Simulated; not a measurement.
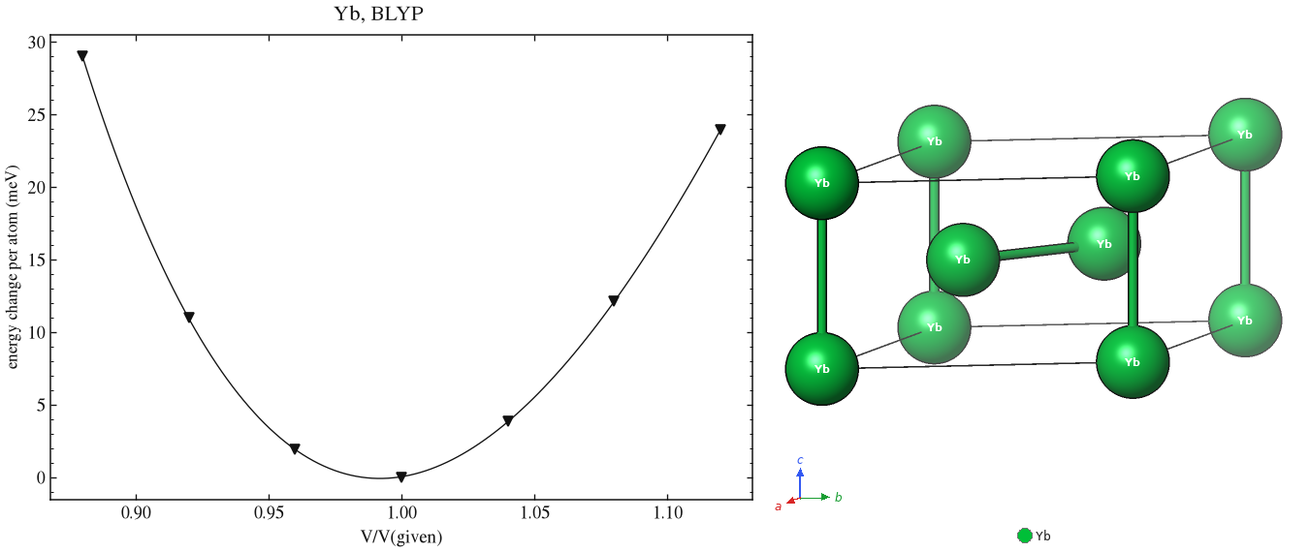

Plotted: energy change per atom against V/V(given) for Yb, space group P6/mmm (No. 191). The conventional cell is drawn beside the plot.

Cell as given: a = 5.998 Å, b = 5.998 Å, c = 3.578 Å, α = 90.00°, β = 90.00°, γ = 120.00°; 3 atoms.

Computed with an electronic-structure code: plane-wave DFT, scalar-relativistic PAW made under PBE with cores redone for the functional, no dispersion; the given relaxed cell is scaled uniformly, energy at zero smearing counts from the unscaled cell, pressure at the given Fermi-Dirac smearing is positive in compression. Level: BLYP, no spin polarisation.

- wave cutoff: 420 eV
- smearing width: 0.1 eV
- k mesh: 7×7×10

V(given) is 37.16 Å³/atom.

What equilibrium volume and bulk modulus follow from the curve?

A third-order Birch–Murnaghan fit gives V0 = 36.86 Å³/atom, B0 = 15.8 GPa and B′ = 4.8.

Timing: 7 timed runs behind this (BLYP equation of state; inputs of 3 atoms) took 13 to 24 s of wall time each (median 18 s), on 2 threads (processor not recorded). The program was a development build.
